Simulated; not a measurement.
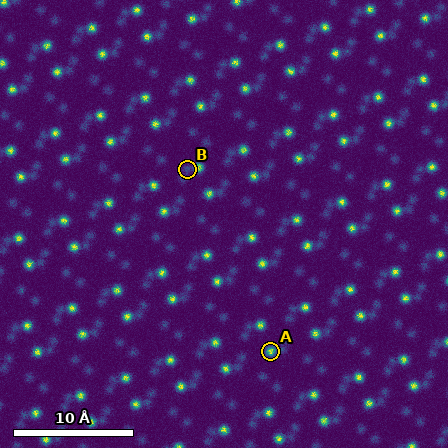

Dark-field STEM-like image of AcBr₃ (P6_3/m, No. 176) along [101]. The image is simulated as a sum over atoms of Z^1.7, blurred by a 0.59 Å probe (no channelling). The probe carries 15 % of its weight in a tail 2.5 times as wide. Shot noise was added. Structure used: the end point of a relaxation at fixed volume with the program, DFT PBE, scalar-relativistic, plane waves, PAW.

```
CELL_PARAMETERS angstrom
8.25971 0.00000 0.00000
-4.12986 7.15312 0.00000
0.00000 0.00000 4.70449
ATOMIC_POSITIONS crystal
Ac 0.33333 0.66667 0.25000
Ac 0.66667 0.33333 0.75000
Br 0.38839 0.30205 0.25000
Br 0.69795 0.08633 0.25000
Br 0.91367 0.61161 0.25000
Br 0.61161 0.69795 0.75000
Br 0.30205 0.91367 0.75000
Br 0.08633 0.38839 0.75000
```

### Name the elements in each circled column.

A: Ac (1 Ac per 9.51 Å along the beam; the brightest kind). B: Br (1 Br per 9.51 Å along the beam; about 20 % of the brightest peak). Brightness is counted from the darkest point of the image.

The PBE fixed-volume relaxation behind this (8 atoms in its input) needed 8.8 s (wall time) on 8 threads of Arm Neoverse V1. Launch command: `dft run input.yaml --threads 8 --pin off --max-ram 12288MiB --backend cpu --events-out ev --progress --plain --runs-dir out`. The host was shared, so the time is rough. The program was a development build.
